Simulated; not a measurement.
## Electronic structure of WS2 in real space

The calculation's input:

```
crystal:
  lattice:
    - [0.0, 2.9227092497, 2.9227092497]
    - [2.9227092497, 0.0, 2.9227092497]
    - [2.9227092497, 2.9227092497, 0.0]
  atoms:
    - { symbol: W, position: [0.0, 0.0, 0.0] }
    - { symbol: S, position: [0.75, 0.75, 0.75] }
    - { symbol: S, position: [0.25, 0.25, 0.25] }
kpoints:
  mp_grid: { grid: [8, 8, 8] }
  band_path:
    path:
      - [0.0, 0.0, 0.0]
      - [0.5, 0.0, 0.5]
      - [0.625, 0.25, 0.625]
      - [0.375, 0.375, 0.75]
      - [0.5, 0.5, 0.5]
      - [0.5, 0.25, 0.75]
    npoints: 1
hamiltonian:
  xc: r2scan
  dispersion: rvv10
scf:
  occupations: { method: fermi_dirac, width: 0.03 }
  n_extra_bands: 4
output:
  forces: true
  stress: true
  eigenvalues: true
  write_density: true
  write_potential: true
  elf: true
  volumetric_format: npy
```

Command:

```sh
dft run input.yaml --threads 2 --pin off --max-ram 2211MiB --backend cpu --events-out ev --progress --plain --runs-dir out
```

Below, planes, directions and counts refer to the conventional cell (a = 5.85 Å, b = 5.85 Å, c = 5.85 Å, α = 90.00°, β = 90.00°, γ = 90.00°).

Space group Fm-3m; a cell that goes back to a database of computed crystals (as listed there, or changed since), not necessarily the ambient phase; started from the CaF2-225 prototype, which need not be the ambient phase.

Method: DFT, r2SCAN+rVV10, plane waves, PAW.

Core electrons are frozen (PAW), and the valence fields are smoothed inside the atomic spheres.

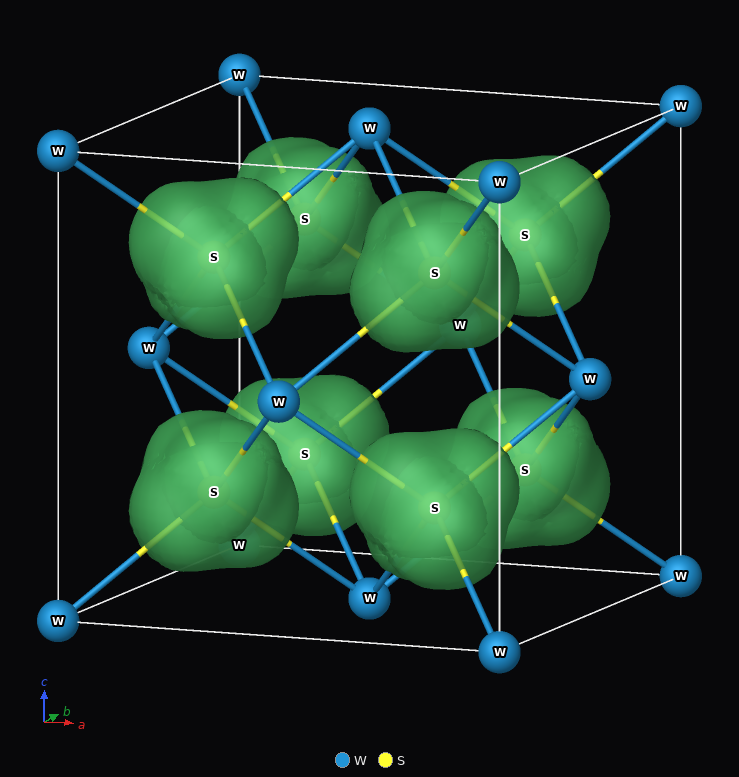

Figure 1. Isosurface of the ELF at 0.75 (green), seen slightly off an axis. Only the valence region is drawn (cores and ρ < 0.01 e/Å³ removed). Sticks mark near contacts.

**Where are the electrons localised?**

The ELF exceeds this value in eight regions wrapped around S (the valence shell of each), counted in one cell of 12 atoms. Regions shared between cells count once. Along the contacts the grid gives the following. W–S (2.53 Å): the ELF peaks at about 0.90 in the valence shell of S, 0.8 Å from its nucleus, and is about 0.50 at the midpoint.

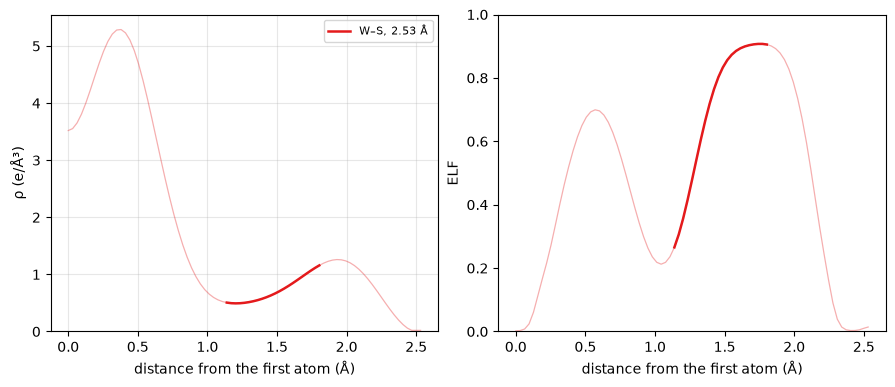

Figure 2. Valence pseudo-density and ELF along straight lines between neighbouring atoms. Thin, pale parts lie inside the atomic spheres.

**What can be read from the curves?**

W–S (2.53 Å): ρ at the midpoint is about 0.5 e/Å³; the ELF peaks at about 0.90 in the valence shell of S, 0.8 Å from its nucleus, and is about 0.50 at the midpoint.

Timing: the r2SCAN+rVV10 single point behind this (3 atoms in its input) took 13 s (wall time) on 2 threads of Intel Xeon at 2.5 GHz (Skylake/Cascade Lake), with a peak memory of 0.57 GiB. The host was shared with other jobs. The program was a development build.
